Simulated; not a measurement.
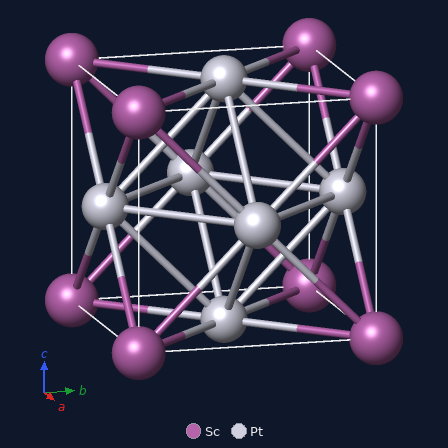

System: ScPt₃, space group Pm-3m (No. 221) (cell built by us, not taken from a database). The picture shows the conventional cell.

The given structure:
```
Sc Pt
1.0
     3.95148    0.00000    0.00000
     0.00000    3.95148    0.00000
     0.00000    0.00000    3.95148
Sc Pt
1 3
Direct
  0.00000 0.00000 0.00000
  0.00000 0.50000 0.50000
  0.50000 0.50000 0.00000
  0.50000 0.00000 0.50000
```

One of the inputs:
```
crystal:
  lattice:
    - [3.9514806489, 0.0, 0.0]
    - [0.0, 3.9514806489, 0.0]
    - [0.0, 0.0, 3.9514806489]
  atoms:
    - { symbol: Sc, position: [0.0, 0.0, 0.0] }
    - { symbol: Pt, position: [0.0, 0.5, 0.5] }
    - { symbol: Pt, position: [0.5, 0.5, 0.0] }
    - { symbol: Pt, position: [0.5, 0.0, 0.5] }
basis:
  ecutwfc: 420
  ecutrho_ratio: 4
kpoints:
  mp_grid: { grid: [8, 8, 8] }
  band_path:
    path:
      - [[0.0, 0.0, 0.0], [0.0, 0.5, 0.0], [0.5, 0.5, 0.0], [0.0, 0.0, 0.0], [0.5, 0.5, 0.5], [0.0, 0.5, 0.0]]
      - [[0.5, 0.5, 0.5], [0.5, 0.5, 0.0]]
    npoints: 14
hamiltonian:
  xc: pbesol
scf:
  occupations: { method: gaussian, width: 0.05 }
  n_extra_bands: 21
output:
  forces: true
  stress: true
  eigenvalues: true
  populations: true
  dos: { projected: true, de: 0.02, nscf_kmesh: { grid: [12, 12, 12] } }
  bader: false
```

Method: plane-wave density functional theory, PAW datasets, Gaussian smearing 0.05 eV: equation of state, the given cell scaled in volume with shape and atoms relaxed at each volume (as far as symmetry leaves them free); third-order Birch-Murnaghan fit. Level: PBEsol, no spin polarisation.

| setting | value |
| --- | --- |
| PAW set | soft_2 |
| wave cutoff | 420 eV |
| k mesh | 8×8×8 |

V(given) is 15.42 Å³/atom.

Predict the energy above the given cell against V/V(given). The V/V(given) takes the values 0.96, 0.98, 1.00, 1.02, 1.04.

A third-order Birch–Murnaghan fit gives V0 = 15.42 Å³/atom, B0 = 225 GPa and B′ = 5.6. The energy above the given cell is 18.72 meV/atom at V/V(given) 0.96 and 16.05 meV/atom at 1.04; the lowest computed point is at V/V(given) 1.00 (0.00 meV/atom), and no other minimum shows. The solid is metallic at every point.

```json
{"V/V(given)": "0.96", "energy above the given cell (meV/atom)": "18.72"}
{"V/V(given)": "0.98", "energy above the given cell (meV/atom)": "4.42"}
{"V/V(given)": "1.00", "energy above the given cell (meV/atom)": "0.00"}
{"V/V(given)": "1.02", "energy above the given cell (meV/atom)": "4.23"}
{"V/V(given)": "1.04", "energy above the given cell (meV/atom)": "16.05"}
```

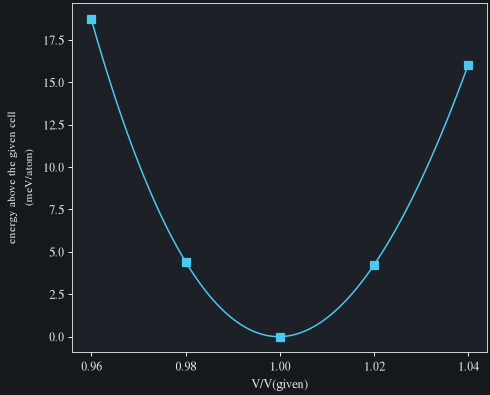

Cost: 5 of the runs behind this (PBEsol single point; inputs of 4 atoms) took 1.8 to 11 s of wall time each (median 2.1 s), on 4 threads (processor not recorded). The program was a development build.
